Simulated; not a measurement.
## Run report: GeSi, density-of-states calculation

GeSi (16 atoms in the cell), computed with DFT PBE, scalar-relativistic, plane waves, PAW, no spin polarisation.

The structure was built on a prototype by a generator; it need not be a known phase. It belongs to a series of runs on one base structure; here: elements placed on the diamond lattice with like neighbours, relaxed.

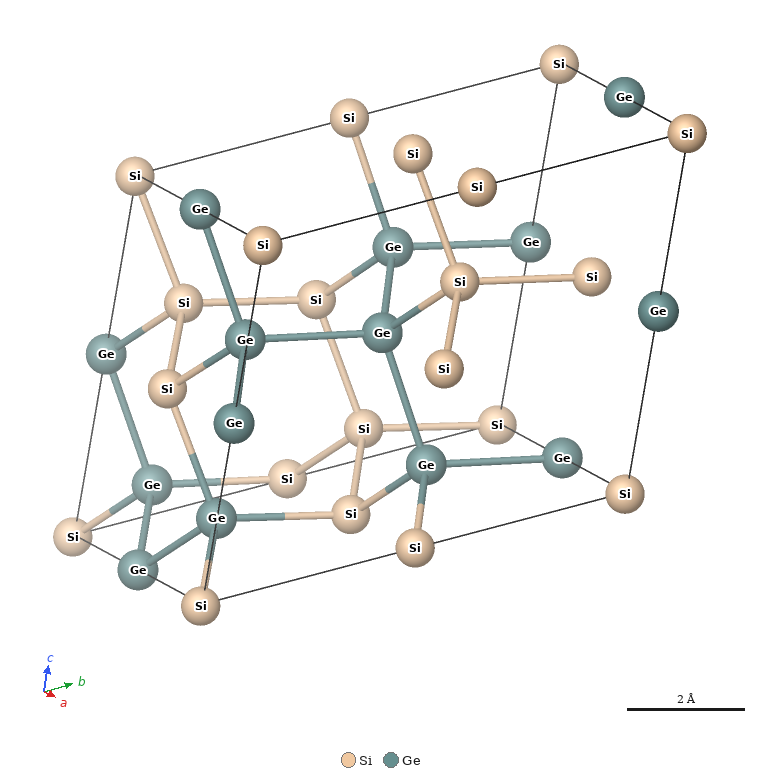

Fig. 1: The structure (ball-and-stick view of the reduced cell, seen slightly off an axis).

## Results in brief

| quantity | value |
| --- | --- |
| outcome | converged |
| space group (tolerance 0.01 Å) | Cm (8) |
| electrons treated | 144 |
| free energy | −39445.9551 eV |
| Fermi energy | 7.385 eV |
| gap on the k-point mesh | 0.25 eV |
| pressure | 0.08 GPa |
| largest force (length of the vector) | 0.070 eV/Å |
| hardware | 4 threads of Arm Neoverse V1, 24 GiB of memory available, shared host |
| wall time | 96 s (CPU time 6.4 min) |
| peak memory | 1.6 GiB |

## Input file
```yaml
crystal:
  lattice:
    - [-5.562119, 5.561992, -0.078505]
    - [-5.561972, -0.078358, 5.561576]
    - [0.078345, 5.561832, 5.561564]
  atoms:
    - { symbol: Si, position: [0.0033733906, 0.004171902, 0.9970034798] }
    - { symbol: Si, position: [0.9989711279, 0.4990800678, 0.9980981152] }
    - { symbol: Si, position: [0.5020536801, 0.5024550202, 0.0012345917] }
    - { symbol: Si, position: [0.4978816519, 0.0041807908, 0.503019311] }
    - { symbol: Si, position: [0.0032987116, 0.4981847674, 0.5028326778] }
    - { symbol: Si, position: [0.3720753242, 0.3731567129, 0.3718176563] }
    - { symbol: Si, position: [0.3721381632, 0.8730370582, 0.8720089009] }
    - { symbol: Si, position: [0.8745823851, 0.3748643658, 0.8735421539] }
    - { symbol: Ge, position: [0.4981710327, 0.9992989644, 0.9976604594] }
    - { symbol: Ge, position: [0.0004601934, 0.0008616503, 0.4999566732] }
    - { symbol: Ge, position: [0.4979732773, 0.4994525889, 0.497563157] }
    - { symbol: Ge, position: [0.8729398137, 0.8731008936, 0.3719180879] }
    - { symbol: Ge, position: [0.3764479881, 0.8770397866, 0.3752535942] }
    - { symbol: Ge, position: [0.8772053241, 0.3784503347, 0.3707459425] }
    - { symbol: Ge, position: [0.8774042375, 0.8716946434, 0.8775555245] }
    - { symbol: Ge, position: [0.3714107951, 0.3783827762, 0.8766405676] }
basis:
  ecutwfc: 420
kpoints:
  mp_grid: { grid: [5, 5, 5] }
hamiltonian:
  xc: pbe
scf:
  occupations: { method: gaussian, width: 0.02 }
  n_extra_bands: 8
output:
  forces: true
  stress: true
  eigenvalues: true
  populations: true
  dos:
    method: { smearing: { sigma: 0.1, scheme: gaussian } }
    projected: true
    de: 0.02
  write_density: true
  write_potential: true
  elf: true
  volumetric_format: npy
```

Launch command:
```bash
dft run input.yaml --threads 4 --pin off --max-ram 9216MiB --backend cpu --events-out ev --progress --plain --runs-dir out
```

## Output
```
scf.n_extra_bands = 8 over 72 filled bands (N_el = 144.0): the run solves 80 bands
Engine: dft, aarch64-unknown-linux-gnu
Pseudopotentials: kind: paw
Pseudopotential: Si, paw, valence charge 4, recommended cutoff 420 eV (normal), Si.paw
Pseudopotential: Ge, paw, valence charge 14, recommended cutoff 420 eV (normal), Ge.paw
Functional definition: PBE
  parameter kappa = 0.804
  parameter beta = 0.06672455060314922
  exchange = pbe_x(kappa = kappa, mu = beta*pi^2/3)
  correlation = pbe_c(beta = beta)
Crystal: 16 atoms, lattice volume = 351.377 Å³
Basis set: ecut = 420 eV, 6843 PW (Γ), exchange–correlation on 108×108×108 points (8 copies of the dense FFT grid, shifted against one another)
Bands: 80, of which v1, the nominal top of the filled ones, is band 72 counted from 1 (71 counted from 0)
Symmetry: 1 space group operations
Space group: P1 (ITA 1), of the structure as read, at distance tolerance 7.1e-5 Å
k-points: 63 of 125 (time reversal used)
Non-local potential: Si, projectors of the file, l = 0: 2, l = 1: 2, l = 2: 2
Non-local potential: Ge, projectors of the file, l = 0: 2, l = 1: 2, l = 2: 3, l = 3: 1
PAW form: soft (Blöchl's): semilocal exchange-correlation on the pseudo side does not see the compensation charge
PAW one-centre angular grid: Si, 110 points (default); XC on 64 Gauss nodes
PAW one-centre angular grid: Ge, 590 points (default); XC on 64 Gauss nodes
Initial density: superposition of atomic densities (neutral atoms: chi_scale 0, normalization atom), corrected by the library's trained network
Initial wavefunctions: pseudopotential atomic-orbital guess
Functional: x = pbe(κ = 0.804, μ = 0.2195149727645171), c = pbe(β = 0.06672455060314922)
SCF iter   1: F=—  HF=-39445.958455 eV  |F-HF|=—  |Δ(HF+E_count)|=         —  Δρ=1.38e-3  dr2=7.78e-3  ethr=1.77e-3  ⟨swp⟩=7.2  Hψ=20818  notcnv=0
preconditioner: auto → Resta (q_TF=auto, 2.351 Å⁻¹)  ε∞=5.9  [insulator: Δε(μ)=0.255 eV  Ē_g=7.166 eV  σ=0.020 eV  W_gap=1.00  n_scr=64 (ndim 8)  ℏωp=15.8 eV  f_vac=0.007  D(μ)=0.00/eV (n_scr^D=0)  ε∞_Penn≈5.9]
SCF iter   2: F=—  HF=-39445.955229 eV  |F-HF|=—  |Δ(HF+E_count)|=   3.23e-3  Δρ=9.03e-4  dr2=2.83e-3  ethr=5.40e-6  ⟨swp⟩=2.1  Hψ=10817  notcnv=0  defer=87
SCF iter   3: F=—  HF=-39445.954982 eV  |F-HF|=—  |Δ(HF+E_count)|=   2.48e-4  Δρ=4.28e-4  dr2=8.36e-4  ethr=1.97e-6  ⟨swp⟩=2.0  Hψ=7475  notcnv=0  defer=87
SCF iter   4: F=—  HF=-39445.955144 eV  |F-HF|=—  |Δ(HF+E_count)|=   1.62e-4  Δρ=1.55e-4  dr2=7.50e-5  ethr=5.80e-7  ⟨swp⟩=2.0  Hψ=6906  notcnv=0  defer=87
SCF iter   5: F=—  HF=-39445.955112 eV  |F-HF|=—  |Δ(HF+E_count)|=   3.22e-5  Δρ=3.34e-5  dr2=6.07e-6  ethr=5.21e-8  ⟨swp⟩=2.0  Hψ=9430  notcnv=0  defer=87
SCF iter   6: F=—  HF=-39445.955117 eV  |F-HF|=—  |Δ(HF+E_count)|=   5.70e-6  Δρ=1.72e-5  dr2=7.76e-7  ethr=4.21e-9  ⟨swp⟩=2.0  Hψ=9430  notcnv=0  defer=87
SCF iter   7: F=—  HF=-39445.955117 eV  |F-HF|=—  |Δ(HF+E_count)|=   6.17e-8  Δρ=6.15e-6  dr2=1.26e-7  ethr=5.39e-10  ⟨swp⟩=2.0  Hψ=9430  notcnv=0  defer=87
SCF iter   8: F=-39445.955117 eV  HF=-39445.955117 eV  |F-HF|=3.45e-8  |Δ(HF+E_count)|=   1.08e-7  Δρ=3.90e-6  dr2=2.94e-8  ethr=6.94e-11  ⟨swp⟩=13.5  Hψ=35788  notcnv=0
SCF 1 converged in 8 iterations: F = -39445.955117 eV  dr2 = 2.94e-8
  greatest PAW one-centre occupation: 0.998 electrons in one spin orbital (limit 2), on the Ge atom at site 9 (counted from 0), in its partial waves of l = 2
```

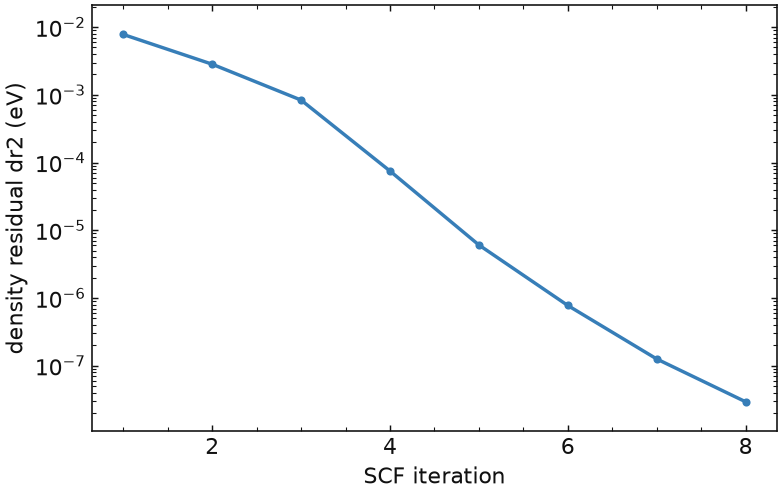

Fig. 2: Convergence of the self-consistent field: density residual dr2 against the SCF iteration. The residual falls at every step.

```
SCF converged after 8 iterations
Free energy (F): -39445.955117 eV
Harris-Foulkes:  -39445.955117 eV  (|F-HF|=3.45e-8)
Internal energy: -39445.955117 eV  (E = F + TS)
E sigma→0 (E₀):  -39445.955117 eV
Fermi energy:    7.385369 eV
--- Per-component energies (eV) ---
  E_band       = -1254.975320
  E_kinetic    = 1207.974019
  E_local      = -23784.051098  (includes V_loc(G=0)·N_el)
  E_nonlocal   = 3555.264942
  E_hartree    = 10589.428220
  E_xc         = -1043.139417
  E_vxc        = -887.060661  (∫ρ·V_xc dr)
  E_paw        = -20262.130221  (= ΣΔE_a)
  E_vpaw       = -2525.989924  (= ΣTr[D̂ρ^β])
  E_aug_tail   = 0.002607  (compensation charges beyond the density's cutoff)
  E_ewald      = -9709.304170
  E_smearing   = -0.000000  (= −TS)
  E_closure    = -0.000000  (closes the sum)
  Σ components = -39445.955117   (vs F -39445.955117, Δ=0.00e0)
--- Forces (eV/Å), atoms counted from 1 ---
  atom   1  Si     0.02812121    -0.03216353    -0.03591099
  atom   2  Si     0.00363951    -0.00467025    -0.00423286
  atom   3  Si     0.03900699    -0.03987627    -0.03319944
  atom   4  Si     0.03791758    -0.03921010    -0.02831891
  atom   5  Si     0.03284131    -0.02594848    -0.03485262
  atom   6  Si    -0.04429384     0.03649897     0.04024809
  atom   7  Si    -0.03851887     0.04240189     0.03949870
  atom   8  Si    -0.02801589     0.02868445     0.03001254
  atom   9  Ge    -0.00868575    -0.00014190     0.00071861
  atom  10  Ge     0.00992758    -0.01217442    -0.00016471
  atom  11  Ge     0.00242595     0.01287880     0.00013952
  atom  12  Ge    -0.03338586     0.03334562     0.02991593
  atom  13  Ge     0.00702107    -0.00393262    -0.00499862
  atom  14  Ge    -0.00850248     0.00166430    -0.00275103
  atom  15  Ge    -0.00308947     0.00261130    -0.00250274
  atom  16  Ge     0.00358650     0.00003642     0.00640115
  max |Σ_I F_I| component: 4.45e-6 eV/Å
--- Stress (GPa, compression-positive) ---
        0.076792      -0.901920      -0.902540
       -0.901920       0.078881       0.901326
       -0.902540       0.901326       0.084303
  P = ⅓ Tr σ = 0.0800 GPa (0.800 kbar)
--- Band table (eV; the first three rows and the last of 63) ---
  k-point 0: bands = ["-17.3396", "-17.3380", "-17.3271", "-17.3204", "-17.3071", "-17.3033", "-17.2901", "-17.2687", "-17.2530", "-17.2516", "-17.2447", "-17.2333", "-17.2311", "-17.2307", "-17.2214", "-17.2209", "-17.2103", "-17.1917", "-17.1826", "-17.1797", "-17.1750", "-17.1689", "-17.1656", "-17.1550", "-17.1490", "-17.1303", "-17.1239", "-17.1200", "-17.1194", "-17.1023", "-17.0897", "-17.0726", "-17.0714", "-17.0702", "-17.0649", "-17.0582", "-17.0376", "-17.0265", "-17.0210", "-17.0108", "-5.0747", "-3.0987", "-2.9838", "-2.8656", "-2.7555", "-1.3958", "-1.2236", "-1.1559", "-1.0881", "-1.0422", "-0.8647", "-0.1262", "-0.0016", "0.0350", "0.1638", "4.1013", "4.1375", "4.1550", "4.3014", "4.3327", "4.3576", "5.6432", "5.6775", "5.8041", "5.8355", "5.8741", "5.9103", "5.9825", "6.0471", "7.1385", "7.1396", "7.2583", "7.5124", "7.6011", "7.7046", "7.7715", "7.8637", "7.9379", "7.9710", "8.0254"]
  k-point 1: bands = ["-17.3426", "-17.3389", "-17.3293", "-17.3223", "-17.3083", "-17.3032", "-17.2890", "-17.2632", "-17.2530", "-17.2478", "-17.2437", "-17.2314", "-17.2305", "-17.2263", "-17.2212", "-17.2203", "-17.2094", "-17.1915", "-17.1840", "-17.1793", "-17.1752", "-17.1692", "-17.1663", "-17.1561", "-17.1506", "-17.1307", "-17.1265", "-17.1208", "-17.1179", "-17.1056", "-17.0949", "-17.0786", "-17.0718", "-17.0702", "-17.0642", "-17.0546", "-17.0372", "-17.0258", "-17.0180", "-17.0086", "-4.9542", "-3.3686", "-3.0078", "-2.8462", "-2.7066", "-1.9140", "-1.7559", "-1.6790", "-0.5159", "-0.4176", "-0.2685", "0.0182", "0.1256", "0.2519", "0.6526", "3.7700", "3.7927", "3.9447", "4.2359", "4.4162", "4.4575", "4.8685", "5.0144", "5.0771", "5.4595", "5.6487", "5.6734", "5.7173", "5.9528", "6.0290", "6.9391", "7.0375", "7.8198", "7.9678", "8.0162", "8.1388", "8.4083", "8.5124", "8.6407", "8.6721"]
  k-point 2: bands = ["-17.3467", "-17.3415", "-17.3316", "-17.3238", "-17.3117", "-17.3017", "-17.2881", "-17.2557", "-17.2525", "-17.2446", "-17.2421", "-17.2305", "-17.2232", "-17.2223", "-17.2192", "-17.2151", "-17.2095", "-17.1906", "-17.1874", "-17.1775", "-17.1751", "-17.1707", "-17.1683", "-17.1579", "-17.1543", "-17.1353", "-17.1265", "-17.1225", "-17.1173", "-17.1094", "-17.1000", "-17.0885", "-17.0726", "-17.0694", "-17.0638", "-17.0498", "-17.0370", "-17.0256", "-17.0133", "-17.0054", "-4.6034", "-4.0214", "-2.8508", "-2.7067", "-2.5737", "-2.3591", "-2.2188", "-2.1463", "-0.0098", "0.1082", "0.2101", "0.3202", "0.3956", "0.5153", "2.0157", "3.4139", "3.4325", "3.5112", "3.7248", "3.9154", "3.9721", "3.9895", "4.5335", "4.7176", "4.7654", "4.9996", "5.1944", "5.2447", "6.1609", "6.2353", "6.5539", "6.6418", "8.1784", "8.2568", "8.3502", "8.5106", "8.6003", "8.6897", "8.9173", "9.0418"]
  k-point 62: bands = ["-17.3430", "-17.3408", "-17.3333", "-17.3292", "-17.3065", "-17.3007", "-17.2913", "-17.2639", "-17.2501", "-17.2427", "-17.2409", "-17.2341", "-17.2240", "-17.2231", "-17.2172", "-17.2107", "-17.2079", "-17.1918", "-17.1836", "-17.1818", "-17.1720", "-17.1688", "-17.1679", "-17.1570", "-17.1550", "-17.1428", "-17.1288", "-17.1206", "-17.1117", "-17.1006", "-17.0991", "-17.0851", "-17.0805", "-17.0751", "-17.0633", "-17.0588", "-17.0313", "-17.0303", "-17.0085", "-17.0040", "-4.3312", "-4.1381", "-3.2600", "-2.8804", "-2.8036", "-2.2064", "-2.1566", "-1.8495", "-0.2481", "-0.0458", "0.0062", "0.7677", "0.8276", "1.4186", "2.5371", "2.9871", "3.0989", "3.2726", "3.3002", "3.7355", "3.7426", "4.3956", "4.6754", "4.6941", "4.7328", "4.7695", "4.8025", "4.9610", "5.4629", "5.7580", "5.7878", "6.5921", "8.3813", "8.6785", "9.1189", "9.1717", "9.3117", "9.3163", "9.4365", "9.4699"]
--- Löwdin populations: 16 sites ---
  site symbol       q [e]
     0     Si      3.9291
     1     Si      3.9162
     2     Si      3.9449
     3     Si      3.9295
     4     Si      3.9291
     5     Si      3.9472
     6     Si      3.9472
     7     Si      3.9617
     8     Ge     13.9959
     9     Ge     13.9829
    10     Ge     13.9959
    11     Ge     14.0261
    12     Ge     14.0002
    13     Ge     14.0154
    14     Ge     14.0153
    15     Ge     14.0143
  spilling = 0.003118 (of n_electrons = 144.000000)
```

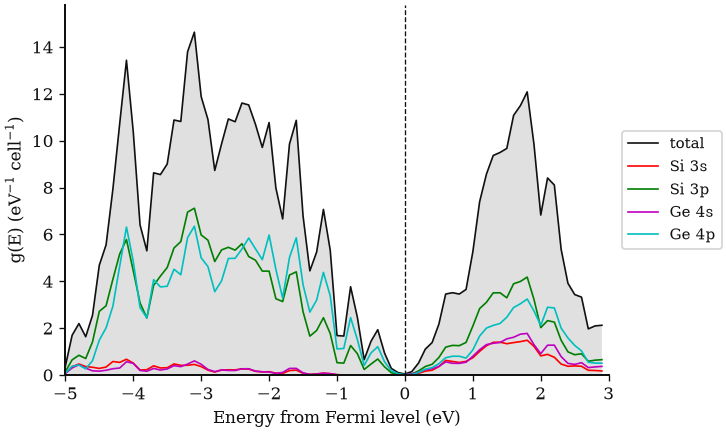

Fig. 3: Density of states (projected on Löwdin-orthogonalised atomic shells), with energies from the Fermi level.

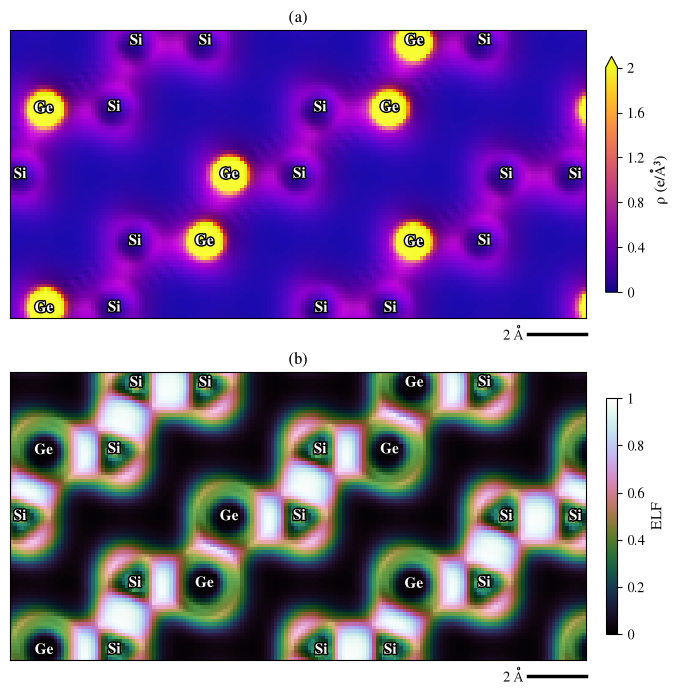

Fig. 4: (a) valence electron density; (b) electron localisation function on the (111) plane of the conventional cell. Atoms in the plane: Si and Ge. Si–Si (2.38 Å): ρ at the midpoint is about 0.55 e/Å³, a local maximum along the line; the ELF peaks at about 0.95 between the atoms, which marks localised, shared-pair bonding. Ge–Ge (2.45 Å): the density is about 0.51 e/Å³ at the midpoint; the ELF peaks at about 0.75 between the atoms, as expected for localised, shared-pair bonding. Si–Si (2.40 Å): the density is about 0.54 e/Å³ at the midpoint, a local maximum along the line; the ELF peaks at about 0.95 between the atoms, which marks localised, shared-pair bonding. Away from the nuclei the density in this plane falls to 0.02 e/Å³ at its lowest. In a PAW calculation such maps are meaningful between the atoms, not at the nuclei.
